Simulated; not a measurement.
# SrTi$_{2}$O$_{4}$: what the fields show

Input file:

```
crystal:
  lattice:
    - [4.9914582287, 0.0, 0.0148953218]
    - [0.0, 3.0774044521, 0.0]
    - [-0.0433422735, 0.0, 6.0541702135]
  atoms:
    - { symbol: Sr, position: [0.0, 0.0, 0.5] }
    - { symbol: Ti, position: [0.5, 0.5, 0.0] }
    - { symbol: Ti, position: [0.0, 0.0, 0.0] }
    - { symbol: O, position: [0.8438465521, 0.5, 0.8022132794] }
    - { symbol: O, position: [0.1561534479, 0.5, 0.1977867206] }
    - { symbol: O, position: [0.6628887957, 0.0, 0.182853127] }
    - { symbol: O, position: [0.3371112043, 0.0, 0.817146873] }
basis:
  ecutwfc: 420
kpoints:
  mp_grid: { grid: [6, 10, 6] }
  band_path:
    path:
      - [0.0, 0.0, 0.0]
      - [0.0, 0.5, 0.0]
      - [0.0, 0.5, 0.5]
      - [0.0, 0.0, 0.5]
      - [0.0, 0.0, 0.0]
      - [-0.5, 0.0, 0.5]
      - [-0.5, 0.5, 0.5]
      - [0.0, 0.5, 0.0]
      - [-0.5, 0.5, 0.0]
      - [-0.5, 0.0, 0.0]
      - [0.0, 0.0, 0.0]
    npoints: 14
hamiltonian:
  xc: pbe
scf:
  occupations: { method: gaussian, width: 0.1 }
  n_extra_bands: 17
output:
  forces: true
  stress: true
  eigenvalues: true
  populations: true
  dos: { projected: true, de: 0.02, nscf_kmesh: { grid: [8, 12, 8] } }
  bader: true
  write_density: true
  write_potential: true
  elf: true
  volumetric_format: npy
```

Run with:

```sh
dft run input.yaml --threads 1 --pin off --max-ram 2560MiB --backend cpu --events-out ev --progress --plain --runs-dir out
```

Below, planes, directions and counts refer to the conventional cell (a = 4.99 Å, b = 3.08 Å, c = 6.05 Å, α = 90.00°, β = 90.24°, γ = 90.00°).

Space group P2/m; a generated structure, not necessarily the stable one; computed without spin polarisation.

The calculation used DFT PBE, scalar-relativistic, plane waves, PAW.

The density is the valence pseudo-density of a PAW calculation; it isn't the true density close to the nuclei.

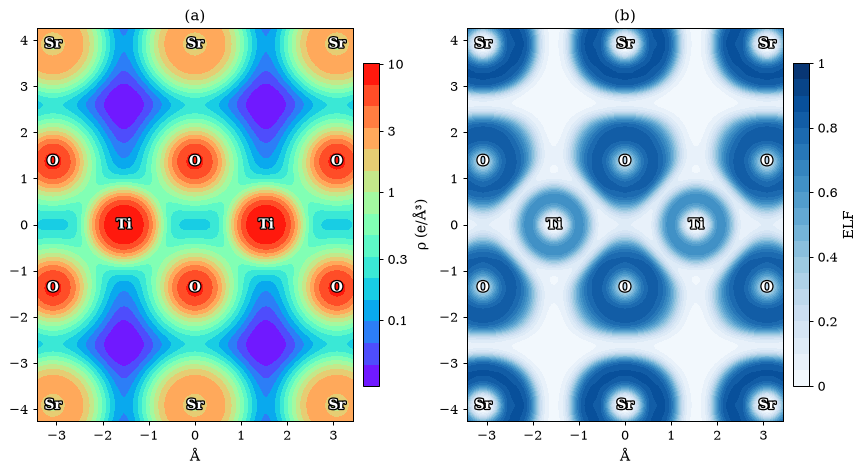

Figure 1. (a) valence pseudo-density; (b) ELF on the (101̄) plane of the conventional cell.

Question: Read the bonding off the picture.

Answer:
- The plane passes through Sr, Ti and O nuclei.
- Ti–O (2.06 Å): ρ is about 0.54 e/Å³ halfway; the ELF peaks at about 0.80 in the valence shell of O, 0.6 Å from its nucleus, and is about 0.15 at the midpoint (no localised pair shows between them).
- Between the atoms the lowest density in this plane is 0.03 e/Å³.
- The features right at Sr and Ti lie inside the PAW spheres, where the map follows smoothed inner orbitals and isn't to be read closely.

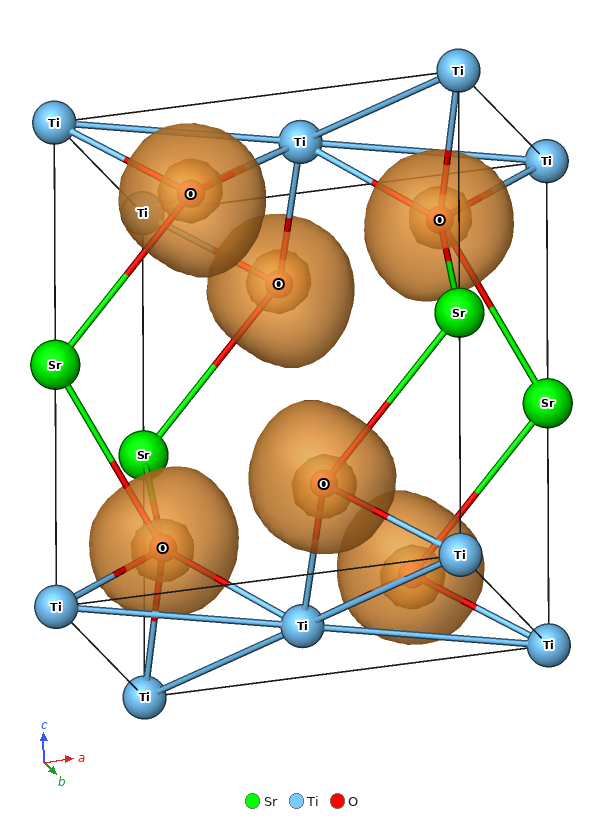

Figure 2. Isosurface of the ELF at 0.7 (orange), seen at an oblique angle. Core shells and regions of very low density are left out. Sticks mark near contacts.

Question: Describe the localisation domains.

Answer: At this value the surface marks out four regions wrapped around O (the valence shell of each), counted in one cell of 7 atoms. Regions shared between cells count once.


Ti–O (2.02 Å): the ELF peaks at about 0.80 in the valence shell of O, 0.6 Å from its nucleus, and is about 0.15 at the midpoint: no localised pair shows between them. Sr–O (2.52 Å): the ELF is about 0.10 at the midpoint (no shared electron pair shows on this line).

Question: How much charge does the calculation move between the atoms?

Answer: Electrons move from Sr and Ti towards O. Bader charges: Sr +1.51, Ti +1.85 to +1.96 and O −1.33 e.

Question: Does the calculation make it a metal, or give it a gap?

Answer: It has no gap at the Fermi level in this calculation; for some compounds with open d or f shells that is a failure of the functional, or of the magnetic order tried, and not a property.

The PBE single point behind this (7 atoms in its input) took 86 s (wall time) on one thread of Intel Xeon 6975P-C (Granite Rapids), with a peak memory of 0.87 GiB. The host was shared, and the program was a development build.
